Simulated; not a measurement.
**TiO: a changed input and its effect**

System: TiO (F-43m, 2 atoms in the cell).
Method of run 1: DFT r2SCAN, scalar-relativistic, plane waves, PAW, spin-polarised.

The structure was built on a prototype by a generator; it need not be a known phase. Text and figures count atoms from 1; the logs count them from 0 in places.

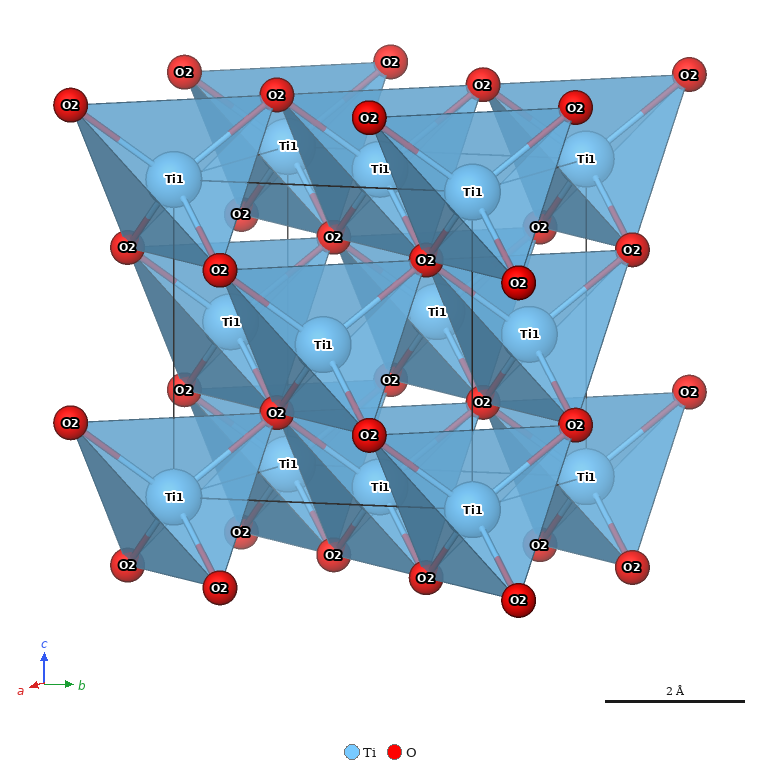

The structure (polyhedral view of the cell 4 times as large as that of the calculation, set on its symmetry axes, seen slightly off an axis; polyhedra are completed across the faces of the cell; atoms are numbered from 1 in the order of the input). An atom can appear more than once, as a periodic image.

**Input file, run 1**
```yaml
crystal:
  lattice:
    - [0.0, 2.3051679817, 2.3051679817]
    - [2.3051679817, 0.0, 2.3051679817]
    - [2.3051679817, 2.3051679817, 0.0]
  atoms:
    - { symbol: Ti, position: [0.0, 0.0, 0.0], spin: 1.0 }
    - { symbol: O, position: [0.25, 0.25, 0.25] }
basis:
  ecutwfc: 500
kpoints:
  mp_grid: { grid: [16, 16, 16] }
hamiltonian:
  xc: r2scan
scf:
  occupations: { method: gaussian, width: 0.1 }
  lower_state_search: "off"
output:
  forces: true
  stress: true
  eigenvalues: true
  populations: true
magnetization:
  spin_polarized: true
```

Launched with:
```bash
dft run input.yaml --threads 1 --pin off --max-ram 2560MiB --backend cpu --events-out ev --progress --plain --runs-dir out
```

Hardware: 1 thread of Intel Xeon @ 2.50GHz (Skylake/Cascade Lake), 189 GiB of memory available, shared host.

**Output, shortened to warnings, some set-up lines, iterations and results (run 1)**
```
Basis set: ecut = 500 eV, 609 PW (Γ), exchange–correlation on 96×96×96 points (64 copies of the dense FFT grid, shifted against one another)
Symmetry: 24 space group operations
k-points: 145 of 4096 (time reversal used)
Initial density: superposition of atomic densities (chi_scale 0.1, normalization cell, long waves kept (reshape's long-wave potential 0.00 eV rms))
[...]
SCF iter   1: F=-3074.440580 eV  HF=-3074.882412 eV  |F-HF|=4.42e-1  |Δ(HF+E_count)|=         —  Δρ=4.73e-2 (↑2.72e-2 ↓4.73e-2)  dr2=1.03e0  dr2_τ=1.91e-2  dr2_m=7.09e-2  …
SCF iter   2: F=-3074.952074 eV  HF=-3074.897654 eV  |F-HF|=5.44e-2  |Δ(HF+E_count)|=   1.52e-2  Δρ=3.00e-2 (↑1.55e-2 ↓3.00e-2)  dr2=2.67e-1  dr2_τ=6.64e-3  dr2_m=6.23e-2  …
SCF iter   3: F=-3075.038898 eV  HF=-3074.971110 eV  |F-HF|=6.78e-2  |Δ(HF+E_count)|=   7.35e-2  Δρ=1.98e-2 (↑1.70e-2 ↓1.98e-2)  dr2=6.00e-2  dr2_τ=2.84e-3  dr2_m=5.75e-2  …
SCF iter   4: F=-3075.052453 eV  HF=-3075.025926 eV  |F-HF|=2.65e-2  |Δ(HF+E_count)|=   5.48e-2  Δρ=1.60e-2 (↑1.60e-2 ↓1.40e-2)  dr2=1.39e-2  dr2_τ=1.45e-3  dr2_m=4.60e-2  …
SCF iter   5: F=-3075.057738 eV  HF=-3075.045572 eV  |F-HF|=1.22e-2  |Δ(HF+E_count)|=   1.96e-2  Δρ=1.21e-2 (↑1.14e-2 ↓1.21e-2)  dr2=3.02e-4  dr2_τ=7.61e-4  dr2_m=3.10e-2  …
[... 11 lines ...]
SCF iter  17: F=-3075.067697 eV  HF=-3075.067697 eV  |F-HF|=2.26e-7  |Δ(HF+E_count)|=   2.20e-5  Δρ=1.17e-5 (↑1.17e-5 ↓9.32e-6)  dr2=1.69e-8  dr2_τ=1.14e-9  dr2_m=1.97e-8  …
SCF iter  18: F=-3075.067697 eV  HF=-3075.067697 eV  |F-HF|=3.80e-7  |Δ(HF+E_count)|=   2.17e-7  Δρ=7.87e-6 (↑7.87e-6 ↓7.47e-6)  dr2=1.90e-9  dr2_τ=7.41e-10  dr2_m=1.24e-8  …
SCF iter  19: F=-3075.067697 eV  HF=-3075.067697 eV  |F-HF|=1.24e-8  |Δ(HF+E_count)|=   5.34e-7  Δρ=2.40e-6 (↑2.08e-6 ↓2.40e-6)  dr2=1.39e-10  dr2_τ=6.49e-11  dr2_m=1.09e-9  …
SCF iter  20: F=-3075.067697 eV  HF=-3075.067697 eV  |F-HF|=4.03e-9  |Δ(HF+E_count)|=   1.24e-8  Δρ=7.12e-7 (↑7.12e-7 ↓6.75e-7)  dr2=9.99e-12  dr2_τ=5.49e-12  dr2_m=1.02e-10  …
SCF 1 converged in 20 iterations: F = -3075.067697 eV  dr2 = 9.99e-12
this state was not tested for a lower state beside it, because the mixer in use, unlike msr1, does not test its closes by its own steps (another_mixer; see scf.mixing.algorithm and scf.lower_state_search)
SCF converged after 20 iterations
Magnetization: 0.3369 μB (9.1685 up, 8.8315 down)
Absolute magnetization: 0.3602 μB (∫|ρ↑−ρ↓|, with the PAW one-centre terms)
Spin contamination: 0.0092 ħ² per cell (⟨S²⟩ above its minimum at these occupations)
Per-site moments (μB) at R_I (Å): [(0.23154853337536196, 0.8234877882588646), (-0.004534012072052456, 0.8234877882588646)]
Free energy (F): -3075.067697 eV
Harris-Foulkes:  -3075.067697 eV  (|F-HF|=4.03e-9)
Internal energy: -3075.058395 eV  (E = F + TS)
E sigma→0 (E₀):  -3075.063046 eV
Entropy (-TS):   -0.009302 eV (-4.651 meV/atom)
Fermi energy:    13.379877 eV
--- Per-component energies (eV) ---
  E_band       = -186.430958
  E_kinetic    = 450.769477
  E_local      = -1203.529325  (includes V_loc(G=0)·N_el)
  E_nonlocal   = 54.981362
  E_hartree    = 475.859594
  E_xc         = -166.762423
  E_vxc        = -239.076899  (∫ρ·V_xc dr)
  E_paw        = -1216.945742  (= ΣΔE_a)
  E_vpaw       = -217.175933  (= ΣTr[D̂ρ^β])
  E_aug_tail   = 0.001159  (compensation charges beyond the density's cutoff)
  E_vtau       = 15.880003  (kinetic-family band-sum trace: ∫τ·v_τ [+ j·A + Jᵃ·Aᵃ] dr)
  E_ewald      = -1469.147098
  E_core_change = -0.285398  (= ΣΔE_core)
  E_smearing   = -0.009302  (= −TS)
  E_closure    = 0.000000  (closes the sum)
  Σ components = -3075.067697   (vs F -3075.067697, Δ=0.00e0)
--- Forces (eV/Å), atoms counted from 1 ---
  atom   1  Ti     0.00000000    -0.00000000    -0.00000000
  atom   2  O     -0.00000000     0.00000000    -0.00000000
  max |Σ_I F_I| component: 1.13e-16 eV/Å
--- Stress (GPa, compression-positive) ---
        0.000431      -0.000000      -0.000000
       -0.000000       0.000431      -0.000000
       -0.000000      -0.000000       0.000431
  P = ⅓ Tr σ = 0.0004 GPa (0.004 kbar)
--- Löwdin populations: 2 sites ---
  site symbol       q [e]    m [muB]
     0     Ti     11.1482     0.3529
     1      O      6.7049    -0.0136
  spilling = 0.008156 (of n_electrons = 18.000000)
```

The input of run 2 differs as follows (lines with − go, lines with + come):
```diff
-    - [0.0, 2.3051679817, 2.3051679817]
-    - [2.3051679817, 0.0, 2.3051679817]
-    - [2.3051679817, 2.3051679817, 0.0]
+    - [0.0, 2.2315829953, 2.2315829953]
+    - [2.2315829953, 0.0, 2.2315829953]
+    - [2.2315829953, 2.2315829953, 0.0]
-  mp_grid: { grid: [16, 16, 16] }
+  mp_grid: { grid: [8, 8, 8] }
```

What does this change do to the results?

With the same functional and potentials, run 2 lies 68.4 meV per atom higher (other lines of the input change too). The net moment of the cell goes from 0.34 to 0.19 μB. The pressure goes from 0.00 to 21.95 GPa. The volume per atom goes from 12.25 to 11.11 Å³. The SCF takes 21 iterations against 20. The irreducible k-points go from 145 to 29. The plane waves at Γ go from 609 to 537. On the same kind of shared host run 2 took about 0.26 times as long.

**Output, shortened to warnings, some set-up lines, iterations and results (run 2)**
```
Basis set: ecut = 500 eV, 537 PW (Γ), exchange–correlation on 96×96×96 points (64 copies of the dense FFT grid, shifted against one another)
Symmetry: 24 space group operations
k-points: 29 of 512 (time reversal used)
Initial density: superposition of atomic densities (chi_scale 0.1, normalization cell, long waves kept (reshape's long-wave potential 0.00 eV rms))
[...]
SCF iter   1: F=-3074.478793 eV  HF=-3074.672027 eV  |F-HF|=1.93e-1  |Δ(HF+E_count)|=         —  Δρ=5.03e-2 (↑2.21e-2 ↓5.03e-2)  dr2=8.04e-1  dr2_τ=2.79e-2  dr2_m=1.03e-1  …
SCF iter   2: F=-3074.804715 eV  HF=-3074.748409 eV  |F-HF|=5.63e-2  |Δ(HF+E_count)|=   7.64e-2  Δρ=3.36e-2 (↑1.67e-2 ↓3.36e-2)  dr2=2.81e-1  dr2_τ=5.86e-3  dr2_m=7.52e-2  …
SCF iter   3: F=-3074.893840 eV  HF=-3074.825204 eV  |F-HF|=6.86e-2  |Δ(HF+E_count)|=   7.68e-2  Δρ=2.24e-2 (↑1.92e-2 ↓2.24e-2)  dr2=5.91e-2  dr2_τ=3.11e-3  dr2_m=7.03e-2  …
SCF iter   4: F=-3074.908982 eV  HF=-3074.879769 eV  |F-HF|=2.92e-2  |Δ(HF+E_count)|=   5.46e-2  Δρ=1.80e-2 (↑1.80e-2 ↓1.61e-2)  dr2=1.43e-2  dr2_τ=1.53e-3  dr2_m=5.42e-2  …
SCF iter   5: F=-3074.914452 eV  HF=-3074.900424 eV  |F-HF|=1.40e-2  |Δ(HF+E_count)|=   2.07e-2  Δρ=1.34e-2 (↑1.30e-2 ↓1.34e-2)  dr2=2.83e-4  dr2_τ=7.77e-4  dr2_m=3.51e-2  …
[... 12 lines ...]
SCF iter  18: F=-3074.930826 eV  HF=-3074.930825 eV  |F-HF|=4.98e-7  |Δ(HF+E_count)|=   6.50e-7  Δρ=1.87e-5 (↑1.87e-5 ↓1.80e-5)  dr2=5.23e-9  dr2_τ=3.88e-9  dr2_m=6.70e-8  …
SCF iter  19: F=-3074.930826 eV  HF=-3074.930826 eV  |F-HF|=1.33e-7  |Δ(HF+E_count)|=   4.29e-7  Δρ=6.52e-6 (↑6.52e-6 ↓5.70e-6)  dr2=6.25e-10  dr2_τ=4.04e-10  dr2_m=7.37e-9  …
SCF iter  20: F=-3074.930826 eV  HF=-3074.930826 eV  |F-HF|=2.62e-8  |Δ(HF+E_count)|=   1.22e-7  Δρ=1.65e-6 (↑1.65e-6 ↓1.45e-6)  dr2=6.59e-11  dr2_τ=2.55e-11  dr2_m=4.40e-10  …
SCF iter  21: F=-3074.930826 eV  HF=-3074.930826 eV  |F-HF|=1.21e-9  |Δ(HF+E_count)|=   2.73e-8  Δρ=4.11e-7 (↑4.11e-7 ↓3.65e-7)  dr2=2.36e-12  dr2_τ=1.51e-12  dr2_m=2.91e-11  …
SCF 1 converged in 21 iterations: F = -3074.930826 eV  dr2 = 2.36e-12
this state was not tested for a lower state beside it, because the mixer in use, unlike msr1, does not test its closes by its own steps (another_mixer; see scf.mixing.algorithm and scf.lower_state_search)
SCF converged after 21 iterations
Magnetization: 0.1919 μB (9.0959 up, 8.9041 down)
Absolute magnetization: 0.2119 μB (∫|ρ↑−ρ↓|, with the PAW one-centre terms)
Spin contamination: 0.0031 ħ² per cell (⟨S²⟩ above its minimum at these occupations)
Per-site moments (μB) at R_I (Å): [(0.1313591833687185, 0.7972006203905575), (-0.0026734772278284207, 0.7972006203905575)]
Free energy (F): -3074.930826 eV
Harris-Foulkes:  -3074.930826 eV  (|F-HF|=1.21e-9)
Internal energy: -3074.923309 eV  (E = F + TS)
E sigma→0 (E₀):  -3074.927067 eV
Entropy (-TS):   -0.007517 eV (-3.758 meV/atom)
Fermi energy:    15.057718 eV
--- Per-component energies (eV) ---
  E_band       = -160.600216
  E_kinetic    = 455.939640
  E_local      = -1136.283207  (includes V_loc(G=0)·N_el)
  E_nonlocal   = 55.153227
  E_hartree    = 453.971214
  E_xc         = -168.075957
  E_vxc        = -240.926901  (∫ρ·V_xc dr)
  E_paw        = -1217.752628  (= ΣΔE_a)
  E_vpaw       = -218.318094  (= ΣTr[D̂ρ^β])
  E_aug_tail   = 0.001062  (compensation charges beyond the density's cutoff)
  E_vtau       = 15.891665  (kinetic-family band-sum trace: ∫τ·v_τ [+ j·A + Jᵃ·Aᵃ] dr)
  E_ewald      = -1517.591261
  E_core_change = -0.285398  (= ΣΔE_core)
  E_smearing   = -0.007517  (= −TS)
  E_closure    = 0.000000  (closes the sum)
  Σ components = -3074.930826   (vs F -3074.930826, Δ=0.00e0)
--- Forces (eV/Å), atoms counted from 1 ---
  atom   1  Ti     0.00000000    -0.00000000    -0.00000000
  atom   2  O     -0.00000000     0.00000000     0.00000000
  max |Σ_I F_I| component: 1.25e-16 eV/Å
--- Stress (GPa, compression-positive) ---
       21.952419       0.000000      -0.000000
       -0.000000      21.952419      -0.000000
       -0.000000      -0.000000      21.952419
  P = ⅓ Tr σ = 21.9524 GPa (219.524 kbar)
--- Löwdin populations: 2 sites ---
  site symbol       q [e]    m [muB]
     0     Ti     11.2036     0.2026
     1      O      6.6525    -0.0089
  spilling = 0.007998 (of n_electrons = 18.000000)
```

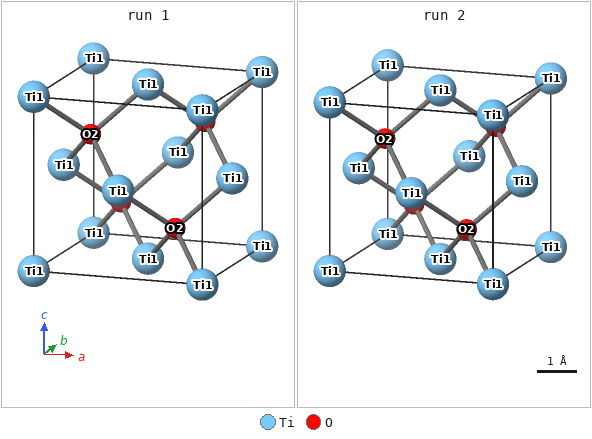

The two input geometries at one scale (ball-and-stick view of the cell 4 times as large as that of the calculation, set on its symmetry axes, seen slightly off an axis). The atoms keep their places relative to the cell (all moves are under 0.005 Å). The drawn cell changes as follows: a = b = c 4.610 → 4.463 Å (−3.2 %); the volume changes by −9.3 %. Among the contacts that change: Ti1–O2 1.996 → 1.933 Å.

**The two runs side by side**

| quantity | run 1 | run 2 |
| --- | --- | --- |
| outcome | converged | converged |
| free energy per atom (eV) | −1537.5338 | −1537.4654 |
| energy per atom, smearing taken to zero (eV) | −1537.5315 | −1537.4635 |
| gap on the mesh (eV) | 0.00 | 0.00 |
| net moment of the cell (μB) | 0.34 | 0.19 |
| absolute moment of the cell (μB) | 0.36 | 0.21 |
| pressure (GPa) | 0.00 | 21.95 |
| volume per atom (Å³) | 12.25 | 11.11 |
| largest force (eV/Å) | 0.000 | 0.000 |
| SCF iterations | 20 | 21 |
| irreducible k-points | 145 | 29 |
| plane waves at Γ | 609 | 537 |
| wall time (shared host) | 95 s | 25 s |

For both runs: The electronic state found may not be the lowest one. Warnings: no lower state was ruled out. For run 2: The cell is under a pressure of 22 GPa at this level, so it is not at its volume of zero pressure.
